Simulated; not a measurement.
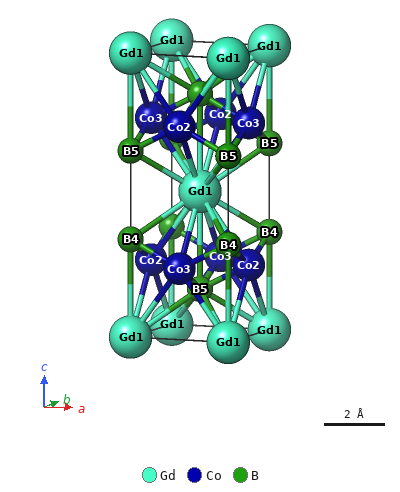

**Figure 1.** The input geometry (ball-and-stick view of the cell 2 times as large as that of the calculation, set on its symmetry axes, seen slightly off an axis; atoms are numbered from 1 in the order of the input). An atom can appear more than once, as a periodic image.

## GdCo$_{2}$B$_{2}$: density-of-states calculation (part 1 of 2)

GdCo$_{2}$B$_{2}$ (I4/mmm, 5 atoms in the cell), computed with DFT PBE0 form with exact-exchange fraction 0.2, scalar-relativistic, plane waves, PAW, spin-polarised.

Figures and captions count atoms from 1; the log counts them from 0 in places.

The program's output
```
Warning: output.stress: scf.convergence.dr2_threshold = 1e-7 eV (the SCF's general default) is looser than the 5e-10 eV advised for a printed stress (1e-10 eV for each atom of the cell: 5). What an SCF threshold leaves in a stress goes as its square root, and in the free energy as the threshold itself, and one threshold admits the most on a small cell: of the crystals measured, under no hybrid functional and no lock of the moments, on runs that ended without the residual-converged pass, on stresses that held no estimate of that error, the worst erred by over 100 MPa in a component at 1e-7 eV an atom and by under 5 at 1e-10. Set scf.convergence.dr2_threshold to 5e-10 eV or tighter. The threshold is an SCF's pass mark: one that does not reach it within its budget of iterations ends unconverged, or closes short of it on a stop that the run arms, and scf.convergence.dr2_threshold's page says what that costs each kind of run
Warning: output.stress: scf.exx.energy_threshold = 1e-6 eV is looser than the 5e-8 eV advised for a stress under a hybrid functional (1e-8 eV for each atom of the cell: 5). Every SCF of the exchange loop can meet its threshold on dr2 while the loop round them stops early: no threshold on dr2 bounds what that leaves in the stress. Set scf.exx.energy_threshold to 5e-8 eV or tighter. The threshold is the loop's pass mark: a loop that does not reach it within its budget of cycles ends unconverged, and scf.exx.energy_threshold's page has the law
Warning: checkpoint.read: spin seed differs: saved 3e107d7be0da…, current 0447050df420…; the loaded state replaces the seed-built initial guess (but the starting_ns of a DFT+U solve that opens without the state's occupation matrices), so the run may converge into the producing seed's basin, or, where the symmetry group that follows from this deck's starting moments and starting_ns does not hold the saved magnetisation, lose that magnetisation at its first build. Where atoms have moved since the state was saved, this difference can also decide whether moments are moved with them. A self-consistent run of this deck without the state starts from its starting moments and, under a DFT+U term, its starting_ns
Warning: checkpoint.read: hamiltonian.xc differs: saved pbe, current {"exchange":"pbe","correlation":"pbe","exx":{"coeff":0.2,"omega":null}}; the SCF iterates under this deck's functional from the saved state
Warning: checkpoint.read: the saved state's DFT+U term is not this run's: `term`: saved present, current none. As far as this difference goes, the run starts from the state without its orbitals and occupation matrices. It converges under its own deck, and can end on the saved state's solution where another lies lower in energy: compare its result with that of a run that reads no state
Warning: checkpoint.read: basis.fft_grid_basis: the saved state records [[1, 0, 1], [0, 1, 1], [0, 0, 1]]; without it this run's FFT boxes would lie on [[1, 0, 0], [0, 1, 0], [0, 0, 1]]; this run lays them on the saved basis, on which the saved density and orbitals are stored
Gd: projections on atomic orbitals take those of the free atom [Kr 4d10] 4f7 5s2 5p6 5d1 6s2, of charge +0.00 (hamiltonian.pseudopotentials.projection_atoms); the dataset's partial waves leave at most 2.5e-4 of an orbital's norm unspanned inside its sphere
scf.n_extra_bands = 19 over 29 filled bands (N_el = 58.0): the run solves 48 bands
Engine: dft, aarch64-unknown-linux-gnu
Pseudopotentials: kind: paw
Pseudopotential: Gd, paw, valence charge 18, recommended cutoff 420 eV (normal), Gd.paw
Pseudopotential: Co, paw, valence charge 17, recommended cutoff 420 eV (normal), Co.paw
Pseudopotential: B, paw, valence charge 3, recommended cutoff 420 eV (normal), B.paw
Functional definition: unnamed
  parameter a_1 = 0.2
  exchange = (1 - a_1)*pbe_x + a_1*exact_x
  correlation = pbe_c
Crystal: 5 atoms, lattice volume = 60.895 Å³
Basis set: ecut = 420 eV, 1161 PW (Γ), FFT grids on a1+a3, a2+a3, a3, exchange–correlation on 48×48×80 points (8 copies of the dense FFT grid, shifted against one another)
Bands: 48, of which v1, the nominal top of the filled ones, is band 29 counted from 1 (28 counted from 0)
Symmetry: 16 space group operations
Space group: I4/mmm (ITA 139), of the structure as read, at distance tolerance 3.9e-5 Å
Magnetic group: BNS 139.531 (UNI 1191), of the structure as read, at distance tolerance 3.9e-5 Å
k-points: 59 of 512
Non-local potential: Gd, projectors of the file, l = 0: 3, l = 1: 2, l = 2: 2, l = 3: 3
Non-local potential: Co, projectors of the file, l = 0: 3, l = 1: 2, l = 2: 3, l = 3: 1
Non-local potential: B, projectors of the file, l = 0: 2, l = 1: 2, l = 2: 1
PAW form: soft (Blöchl's): semilocal exchange-correlation on the pseudo side does not see the compensation charge
PAW frozen core: Gd, regenerated for the run's functional, and the local potential with it (the file was generated under x = pbe(κ = 0.804, μ = 0.2195149727645171), c = pbe(β = 0.06672455060314922))
PAW frozen core: Co, regenerated for the run's functional, and the local potential with it (the file was generated under x = pbe(κ = 0.804, μ = 0.2195149727645171), c = pbe(β = 0.06672455060314922))
PAW frozen core: B, regenerated for the run's functional, and the local potential with it (the file was generated under x = pbe(κ = 0.804, μ = 0.2195149727645171), c = pbe(β = 0.06672455060314922))
PAW one-centre angular grid: Gd, 590 points (default); XC on 64 Gauss nodes
PAW one-centre angular grid: Co, 590 points (default); XC on 64 Gauss nodes
PAW one-centre angular grid: B, 110 points (default); XC on 64 Gauss nodes
Initial density: read from a saved state, or passed on in memory by an earlier SCF of this step, an earlier step, the calling program or the single point that the run made first
Starting moments: Σ|m| = 7.89 μB on 3 of 5 sites; this step starts from the density that it was given
Initial wavefunctions: pseudopotential atomic-orbital guess
Functional: x = 0.8 pbe(κ = 0.804, μ = 0.2195149727645171) + 0.2 exact, c = pbe(β = 0.06672455060314922)
Frozen-core exchange: fock
iter 1 solved again at ethr=9.73e-4 eV; its pass at ethr=1.00e-1 eV (dr2=5.64e-1 eV) is discarded
SCF iter   1: F=—  HF=-19896.036751 eV  |F-HF|=—  |Δ(HF+E_count)|=         —  Δρ=1.56e-2 (↑1.42e-2 ↓1.56e-2)  dr2=6.12e-1  dr2_m=2.09e-3  M=6.967 μB ∫|m|=7.320 μB  β_m=0.30  ethr=9.73e-4  ⟨swp⟩=3.3  Hψ=23482  notcnv=0
preconditioner: auto → Kerker (q_TF=auto, 2.706 Å⁻¹)  [metal: Δε(μ)=0.043 eV  Ē_g=14.771 eV  σ=0.050 eV  W_gap=0.44  n_scr=24 (ndim 8)  ℏωp=30.1 eV  f_vac=0.000  D(μ)=1.01/eV (n_scr^D=2)]
spin=Collinear: Kerker preconditioning applied to the charge; magnetization (m = ρ↑ − ρ↓) channel mixes plain (no charge-response kernel on spin).
SCF iter   2: F=—  HF=-19895.981751 eV  |F-HF|=—  |Δ(HF+E_count)|=   5.50e-2  Δρ=5.17e-3 (↑5.17e-3 ↓4.50e-3)  dr2=8.08e-2  dr2_m=1.49e-3  M=6.967 μB ∫|m|=7.341 μB  β_m=0.34  ethr=9.73e-4  ⟨swp⟩=2.0  Hψ=11328  notcnv=0
SCF iter   3: F=—  HF=-19895.960235 eV  |F-HF|=—  |Δ(HF+E_count)|=   2.15e-2  Δρ=4.43e-3 (↑3.47e-3 ↓4.43e-3)  dr2=9.65e-2  dr2_m=5.25e-4  M=6.963 μB ∫|m|=7.339 μB  β_m=0.38  ethr=9.76e-5  ⟨swp⟩=3.0  Hψ=13219  notcnv=0
SCF iter   4: F=—  HF=-19895.947013 eV  |F-HF|=—  |Δ(HF+E_count)|=   1.32e-2  Δρ=1.66e-3 (↑1.66e-3 ↓1.16e-3)  dr2=2.94e-2  dr2_m=1.44e-4  M=6.960 μB ∫|m|=7.347 μB  β_m=0.69  ethr=9.76e-5  ⟨swp⟩=2.1  Hψ=10856  notcnv=0
SCF iter   5: F=—  HF=-19895.945993 eV  |F-HF|=—  |Δ(HF+E_count)|=   1.02e-3  Δρ=1.65e-3 (↑1.65e-3 ↓1.33e-3)  dr2=2.15e-2  dr2_m=1.85e-5  M=6.958 μB ∫|m|=7.354 μB  β_m=0.84  ethr=1.57e-5  ⟨swp⟩=2.8  Hψ=11241  notcnv=0
SCF iter   6: F=—  HF=-19895.945372 eV  |F-HF|=—  |Δ(HF+E_count)|=   6.21e-4  Δρ=7.05e-4 (↑7.05e-4 ↓6.69e-4)  dr2=1.96e-2  dr2_m=1.08e-6  M=6.959 μB ∫|m|=7.354 μB  β_m=0.85  ethr=5.61e-6  ⟨swp⟩=3.0  Hψ=10794  notcnv=0
SCF iter   7: F=—  HF=-19895.945359 eV  |F-HF|=—  |Δ(HF+E_count)|=   1.32e-5  Δρ=3.93e-4 (↑3.93e-4 ↓3.74e-4)  dr2=1.88e-2  dr2_m=1.88e-7  M=6.959 μB ∫|m|=7.355 μB  β_m=0.92  ethr=1.47e-6  ⟨swp⟩=2.0  Hψ=9095  notcnv=0
iter 8 solved again at ethr=2.52e-9 eV; its pass at ethr=5.18e-7 eV (dr2=1.46e-6 eV) is discarded
SCF iter   8: F=—  HF=-19895.945332 eV  |F-HF|=—  |Δ(HF+E_count)|=   2.74e-5  Δρ=1.74e-5 (↑1.74e-5 ↓1.73e-5)  dr2=1.13e-6  dr2_m=4.64e-9  M=6.959 μB ∫|m|=7.355 μB  β_m=0.95  ethr=2.52e-9  ⟨swp⟩=4.2  Hψ=26688  notcnv=0
eigensolver tolerance schedule: the retry pair's looser diagonalisation over-reported the residual by 0.29 of it (diagonalisation noise at 0.29 of the residual, at the tolerance the schedule requests for it); recorded, not acted on — ethr = c·dr2/N_el stays at c = 1.0e-1
SCF iter   9: F=—  HF=-19895.945331 eV  |F-HF|=—  |Δ(HF+E_count)|=   5.74e-7  Δρ=9.69e-6 (↑9.58e-6 ↓9.69e-6)  dr2=2.05e-7  dr2_m=2.44e-9  M=6.959 μB ∫|m|=7.355 μB  β_m=0.97  ethr=1.95e-9  ⟨swp⟩=3.0  Hψ=10309  notcnv=0
SCF iter  10: F=-19895.945331 eV  HF=-19895.945331 eV  |F-HF|=4.02e-8  |Δ(HF+E_count)|=   5.15e-8  Δρ=6.33e-6 (↑6.33e-6 ↓5.05e-6)  dr2=5.84e-8  dr2_m=4.81e-10  M=6.959 μB ∫|m|=7.355 μB  ethr=3.53e-10  ⟨swp⟩=3.1  Hψ=10868  notcnv=0
SCF 1 converged in 10 iterations: F = -19895.945331 eV  dr2 = 5.84e-8
  Residual-converged pass: ⟨swp⟩=2.9  Hψ=11071  notcnv=0  max |occ|·‖R‖ = 6.7e-6 eV (tolerance 6.7e-6 eV)  dr2=5.96e-8  dr2_m=4.84e-10  dr2_onsite=2.02e-8  max |Δocc| = 3.6e-10
  greatest PAW one-centre occupation: 1.001 electrons in one spin orbital (limit 2), on the Gd atom at site 0 (counted from 0), in its partial waves of l = 0
hybrid outer 1: dexx = +7.188e-2 eV, tail = 7.24e-2 eV
Initial density: handed on by an earlier stage of this run
Initial wavefunctions: those handed on with the density
Frozen-core exchange: fock
SCF iter   1: F=—  HF=-19896.035154 eV  |F-HF|=—  |Δ(HF+E_count)|=         —  Δρ=4.08e-3 (↑2.36e-3 ↓4.08e-3)  dr2=2.46e-2  dr2_m=7.07e-4  M=6.961 μB ∫|m|=7.379 μB  β_m=0.30  ethr=6.24e-4  ⟨swp⟩=2.2  Hψ=11348  notcnv=0
preconditioner: auto → none  [insulator: Δε(μ)=0.063 eV  Ē_g=14.719 eV  σ=0.050 eV  W_gap=0.63  n_scr=24 (ndim 8)  ℏωp=30.1 eV  f_vac=0.000  D(μ)=0.47/eV (n_scr^D=0)]
SCF iter   2: F=—  HF=-19896.032114 eV  |F-HF|=—  |Δ(HF+E_count)|=   3.04e-3  Δρ=1.21e-3 (↑1.15e-3 ↓1.21e-3)  dr2=3.40e-3  dr2_m=3.34e-4  M=6.961 μB ∫|m|=7.390 μB  β_m=0.44  ethr=3.63e-5  ⟨swp⟩=3.2  Hψ=10573  notcnv=0  defer=4
SCF iter   3: F=—  HF=-19896.031994 eV  |F-HF|=—  |Δ(HF+E_count)|=   1.20e-4  Δρ=1.02e-3 (↑5.29e-4 ↓1.02e-3)  dr2=3.27e-3  dr2_m=6.14e-5  M=6.961 μB ∫|m|=7.391 μB  β_m=0.38  ethr=1.48e-6  ⟨swp⟩=3.0  Hψ=9940  notcnv=0
SCF iter   4: F=—  HF=-19896.031914 eV  |F-HF|=—  |Δ(HF+E_count)|=   8.03e-5  Δρ=1.94e-4 (↑1.69e-4 ↓1.94e-4)  dr2=2.30e-3  dr2_m=1.17e-5  M=6.961 μB ∫|m|=7.393 μB  β_m=0.48  ethr=1.48e-6  ⟨swp⟩=2.1  Hψ=9101  notcnv=0
SCF iter   5: F=—  HF=-19896.031923 eV  |F-HF|=—  |Δ(HF+E_count)|=   9.15e-6  Δρ=1.49e-4 (↑4.92e-5 ↓1.49e-4)  dr2=1.27e-5  dr2_m=2.42e-6  M=6.961 μB ∫|m|=7.394 μB  β_m=0.56  ethr=1.37e-8  ⟨swp⟩=4.0  Hψ=16540  notcnv=0
SCF iter   6: F=—  HF=-19896.031922 eV  |F-HF|=—  |Δ(HF+E_count)|=   4.92e-7  Δρ=1.92e-5 (↑1.53e-5 ↓1.92e-5)  dr2=1.21e-7  dr2_m=1.27e-7  M=6.961 μB ∫|m|=7.394 μB  β_m=0.66  ethr=1.37e-8  ⟨swp⟩=3.0  Hψ=9619  notcnv=0
SCF iter   7: F=—  HF=-19896.031922 eV  |F-HF|=—  |Δ(HF+E_count)|=   2.88e-8  Δρ=7.83e-6 (↑3.87e-6 ↓7.83e-6)  dr2=5.58e-8  dr2_m=7.79e-9  M=6.961 μB ∫|m|=7.394 μB  β_m=0.67  ethr=2.08e-10  ⟨swp⟩=4.1  Hψ=15262  notcnv=0  defer=1
SCF iter   8: F=—  HF=-19896.031922 eV  |F-HF|=—  |Δ(HF+E_count)|=   6.55e-9  Δρ=1.48e-6 (↑1.48e-6 ↓1.37e-6)  dr2=1.83e-9  dr2_m=6.42e-10  M=6.961 μB ∫|m|=7.394 μB  β_m=0.68  ethr=9.61e-11  ⟨swp⟩=2.2  Hψ=9234  notcnv=0  defer=2
SCF iter   9: F=—  HF=-19896.031922 eV  |F-HF|=—  |Δ(HF+E_count)|=  3.46e-10  Δρ=3.68e-7 (↑3.68e-7 ↓2.46e-7)  dr2=1.30e-10  dr2_m=1.65e-11  M=6.961 μB ∫|m|=7.394 μB  β_m=0.68  ethr=3.16e-12  ⟨swp⟩=3.7  Hψ=12329  notcnv=0
SCF iter  10: F=-19896.031922 eV  HF=-19896.031922 eV  |F-HF|=2.18e-11  |Δ(HF+E_count)|=  1.82e-11  Δρ=9.93e-8 (↑9.93e-8 ↓9.39e-8)  dr2=1.62e-11  dr2_m=6.25e-13  M=6.961 μB ∫|m|=7.394 μB  ethr=1.53e-12 (applied; sched 1.00e-12)  ⟨swp⟩=2.2  Hψ=9124  notcnv=0
SCF 2 converged in 10 iterations: F = -19896.031922 eV  dr2 = 1.62e-11
[... from here on the iterations of each SCF are left out, up to the last one ...]
  Residual-converged pass: ⟨swp⟩=3.1  Hψ=11772  notcnv=0  max |occ|·‖R‖ = 2.7e-7 eV (tolerance 2.7e-7 eV)  dr2=2.06e-11  dr2_m=6.84e-13  dr2_onsite=1.12e-11  max |Δocc| = 2.1e-13
hybrid outer 2: dexx = +4.928e-3 eV, tail = 7.12e-3 eV, magnetization grown 1.0020 times (not accepted), Δε = 1.84e-1 eV (about 1.05e-1 eV left of the loop's levels), ΔF = 8.30e-2 eV/Å (tail 3.10e-1)
Frozen-core exchange: fock
preconditioner: auto → none  [insulator: Δε(μ)=0.151 eV  Ē_g=14.711 eV  σ=0.050 eV  W_gap=0.96  n_scr=24 (ndim 8)  ℏωp=30.1 eV  f_vac=0.000  D(μ)=0.15/eV (n_scr^D=0)]
SCF 3 converged in 9 iterations: F = -19896.038908 eV  dr2 = 1.04e-10
  Residual-converged pass: ⟨swp⟩=3.0  Hψ=11741  notcnv=0  max |occ|·‖R‖ = 2.7e-7 eV (tolerance 2.7e-7 eV)  dr2=1.05e-10  dr2_m=1.58e-12  dr2_onsite=2.34e-11  max |Δocc| = 1.0e-13
hybrid outer 3: dexx = +9.612e-4 eV, tail = 1.23e-3 eV, Δε = 1.13e-1 eV (about 7.49e-2 eV left of the loop's levels), ΔF = 1.97e-2 eV/Å (tail 1.29e-1)
Frozen-core exchange: fock
preconditioner: auto → none  [insulator: Δε(μ)=0.158 eV  Ē_g=14.713 eV  σ=0.050 eV  W_gap=0.94  n_scr=24 (ndim 8)  ℏωp=30.1 eV  f_vac=0.000  D(μ)=0.13/eV (n_scr^D=0)]
SCF 4 converged in 8 iterations: F = -19896.040253 eV  dr2 = 1.33e-11
  Residual-converged pass: ⟨swp⟩=3.1  Hψ=11766  notcnv=0  max |occ|·‖R‖ = 2.7e-7 eV (tolerance 2.7e-7 eV)  dr2=1.38e-11  dr2_m=6.31e-12  dr2_onsite=1.12e-11  max |Δocc| = 3.9e-13
hybrid outer 4: dexx = +1.826e-4 eV, tail = 2.78e-4 eV, Δε = 5.21e-2 eV (about 3.82e-2 eV left of the loop's levels), ΔF = 1.01e-2 eV/Å (tail 6.12e-2)
Frozen-core exchange: fock
preconditioner: auto → none  [insulator: Δε(μ)=0.152 eV  Ē_g=14.713 eV  σ=0.050 eV  W_gap=0.90  n_scr=24 (ndim 8)  ℏωp=30.1 eV  f_vac=0.000  D(μ)=0.13/eV (n_scr^D=0)]
SCF 5 stopped early in 3 iterations: F = -19896.040605 eV  dr2 = 1.34e-5
  Residual-converged pass: ⟨swp⟩=3.8  Hψ=11770  notcnv=0  max |occ|·‖R‖ = 6.6e-6 eV (tolerance 6.7e-6 eV)  dr2=1.34e-5  dr2_m=1.17e-5  dr2_onsite=1.00e-5  max |Δocc| = 4.3e-10
hybrid outer 5: dexx = +1.208e-4 eV, tail = 5.99e-4 eV, Δε = 2.43e-2 eV (about 1.85e-2 eV left of the loop's levels), ΔF = 7.46e-3 eV/Å (tail 3.25e-2)
Frozen-core exchange: fock
preconditioner: auto → none  [insulator: Δε(μ)=0.137 eV  Ē_g=14.710 eV  σ=0.050 eV  W_gap=0.78  n_scr=24 (ndim 8)  ℏωp=30.1 eV  f_vac=0.000  D(μ)=0.11/eV (n_scr^D=0)]
SCF 6 converged in 26 iterations: F = -19896.040747 eV  dr2 = 5.28e-11
  Residual-converged pass: ⟨swp⟩=3.4  Hψ=11837  notcnv=0  max |occ|·‖R‖ = 2.7e-7 eV (tolerance 2.7e-7 eV)  dr2=5.40e-11  dr2_m=2.71e-11  dr2_onsite=2.04e-11  max |Δocc| = 9.0e-13
hybrid outer 6: dexx = +4.138e-4 eV, tail = 1.08e-4 eV, Δε = 1.93e-1 eV (about 3.81e-1 eV left of the loop's levels), ΔF = 7.09e-3 eV/Å (tail 1.40e-2)
Frozen-core exchange: fock
SCF iter   1: F=—  HF=-19896.040759 eV  |F-HF|=—  |Δ(HF+E_count)|=         —  Δρ=2.07e-6 (↑2.07e-6 ↓1.60e-6)  dr2=5.67e-9  dr2_m=7.14e-10  M=6.965 μB ∫|m|=7.446 μB  β_m=0.30  ethr=2.19e-9  ⟨swp⟩=4.0  Hψ=11961  notcnv=0
preconditioner: auto → none  [insulator: Δε(μ)=0.144 eV  Ē_g=14.714 eV  σ=0.050 eV  W_gap=0.77  n_scr=24 (ndim 8)  ℏωp=30.1 eV  f_vac=0.000  D(μ)=0.08/eV (n_scr^D=0)]
SCF iter   2: F=—  HF=-19896.040759 eV  |F-HF|=—  |Δ(HF+E_count)|=   7.86e-9  Δρ=2.29e-6 (↑1.20e-6 ↓2.29e-6)  dr2=3.01e-9  dr2_m=9.74e-10  M=6.965 μB ∫|m|=7.446 μB  β_m=0.30  ethr=6.98e-12  ⟨swp⟩=4.2  Hψ=12924  notcnv=0  defer=4
SCF iter   3: F=—  HF=-19896.040759 eV  |F-HF|=—  |Δ(HF+E_count)|=  9.71e-10  Δρ=1.51e-6 (↑1.49e-6 ↓1.51e-6)  dr2=9.30e-10  dr2_m=9.40e-10  M=6.965 μB ∫|m|=7.446 μB  β_m=0.41  ethr=4.45e-12  ⟨swp⟩=2.9  Hψ=9275  notcnv=0  defer=8
SCF iter   4: F=—  HF=-19896.040759 eV  |F-HF|=—  |Δ(HF+E_count)|=  7.60e-10  Δρ=1.08e-6 (↑1.08e-6 ↓8.49e-7)  dr2=2.94e-10  dr2_m=4.52e-10  M=6.965 μB ∫|m|=7.447 μB  β_m=0.69  ethr=1.70e-12 (applied; sched 1.28e-12)  ⟨swp⟩=3.1  Hψ=9498  notcnv=0  defer=7
SCF iter   5: F=—  HF=-19896.040759 eV  |F-HF|=—  |Δ(HF+E_count)|=  6.88e-10  Δρ=5.26e-7 (↑3.04e-7 ↓5.26e-7)  dr2=2.33e-10  dr2_m=7.58e-11  M=6.965 μB ∫|m|=7.447 μB  β_m=0.68  ethr=1.68e-12 (applied; sched 1.00e-12)  ⟨swp⟩=3.1  Hψ=9827  notcnv=0
SCF iter   6: F=-19896.040759 eV  HF=-19896.040759 eV  |F-HF|=7.28e-12  |Δ(HF+E_count)|=  1.31e-10  Δρ=2.30e-7 (↑2.30e-7 ↓1.41e-7)  dr2=2.11e-11  dr2_m=1.81e-11  M=6.965 μB ∫|m|=7.447 μB  ethr=1.57e-12 (applied; sched 1.00e-12)  ⟨swp⟩=2.5  Hψ=9167  notcnv=0
SCF 7 converged in 6 iterations: F = -19896.040759 eV  dr2 = 2.11e-11
  Residual-converged pass: ⟨swp⟩=3.1  Hψ=12034  notcnv=0  max |occ|·‖R‖ = 2.7e-7 eV (tolerance 2.7e-7 eV)  dr2=2.11e-11  dr2_m=1.90e-11  dr2_onsite=1.74e-11  max |Δocc| = 1.8e-14
```

A run of the calculation behind this (5 atoms in its input) took 3.9 min of wall time on 8 threads of Arm Neoverse V1, with a peak memory of 7.5 GiB. Command: `dft run input.yaml --threads 8 --pin off --max-ram 12288MiB --backend cpu --events-out ev --progress --plain --runs-dir out`. The host was shared, so the time is rough. The program was a development build.
